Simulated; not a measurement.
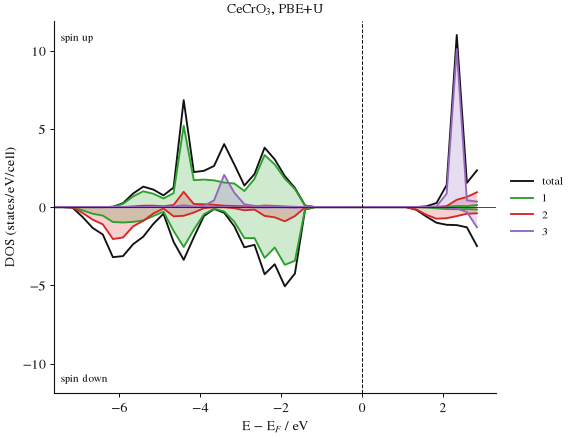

Density of states. Energies are counted from the Fermi level. The partial curves are projected on Löwdin-orthogonalised atomic shells. Spin-down states are drawn negative.

The material is CeCrO3, space group Pm-3m, 5 atoms in the cell, a structure borrowed from another compound; a = 4.05 Å, b = 4.05 Å, c = 4.05 Å, α = 90.00°, β = 90.00°, γ = 90.00°.

Method: DFT with PBE, PAW plane waves, U = 6.54 eV, J = 0.82 eV on Ce f; U = 6.12 eV, J = 0.9 eV on Cr d, spin-polarised, 6×6×6 k mesh, Fermi-Dirac smearing of 0.1 eV.

### Assign each number in the legend. The candidates: Ce 4f, Cr 3d, O 2p.

1 is O 2p; 2 is Cr 3d; 3 is Ce 4f.

### Is there a gap at the Fermi level, and how wide?

There is a gap; over the k points computed it is 2.69 eV.

The run kept no symmetry, so the electronic state (orbital or magnetic order) can be less symmetric than the lattice. The run may have settled in a state above the lowest, so this need not be the ground state. The structure was built from a prototype or by substitution, so it need not be a known phase. The cell is at −15 GPa in this functional.

Cost: the run behind this (5 atoms in its input) took 60 s of wall time on one thread (processor not recorded). The program was a development build.
